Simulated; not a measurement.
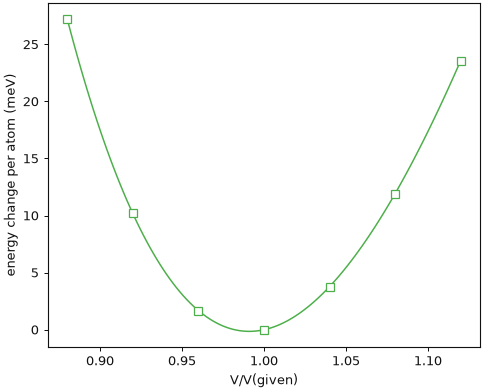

The plot gives the computed energy change per atom against V/V(given) for Yb, space group P6/mmm (No. 191).

Starting cell:
```cif
data_structure
_symmetry_space_group_name_H-M 'P 1'
_symmetry_Int_Tables_number 1
_cell_length_a 6.0303
_cell_length_b 6.0303
_cell_length_c 3.6044
_cell_angle_alpha 90.000
_cell_angle_beta 90.000
_cell_angle_gamma 120.000
_cell_volume 113.51
loop_
_atom_site_label
_atom_site_type_symbol
_atom_site_fract_x
_atom_site_fract_y
_atom_site_fract_z
_atom_site_occupancy
Yb1 Yb 0.00000 0.00000 0.00000 1
Yb2 Yb 0.33333 0.66667 0.50000 1
Yb3 Yb 0.66667 0.33333 0.50000 1
```

Computed with an electronic-structure code: plane-wave DFT, scalar-relativistic PAW made under PBE with cores redone for the functional, no dispersion; the given relaxed cell is scaled uniformly, energy at zero smearing counts from the unscaled cell, pressure at the given Fermi-Dirac smearing is positive in compression. Level: revPBE, no spin polarisation.

| setting | value |
| --- | --- |
| wave cutoff | 420 eV |
| smearing width | 0.1 eV |
| k mesh | 7×7×10 |

V(given) is 37.84 Å³/atom.

From this curve and the settings, what does the calculation give for the pressure at the same points?

The pressure falls from 2.49 GPa at V/V(given) 0.88 to −1.36 GPa at 1.12, and changes sign near 1.00.

| V/V(given) | pressure (GPa) |
| --- | --- |
| 0.88 | 2.49 |
| 0.92 | 1.49 |
| 0.96 | 0.67 |
| 1.00 | 0.01 |
| 1.04 | −0.53 |
| 1.08 | −0.98 |
| 1.12 | −1.36 |

Timing: 7 timed runs behind this (revPBE equation of state; inputs of 3 atoms) took 6.4 to 9.1 s of wall time each (median 7.3 s), on 2 threads (processor not recorded). The program was a development build.
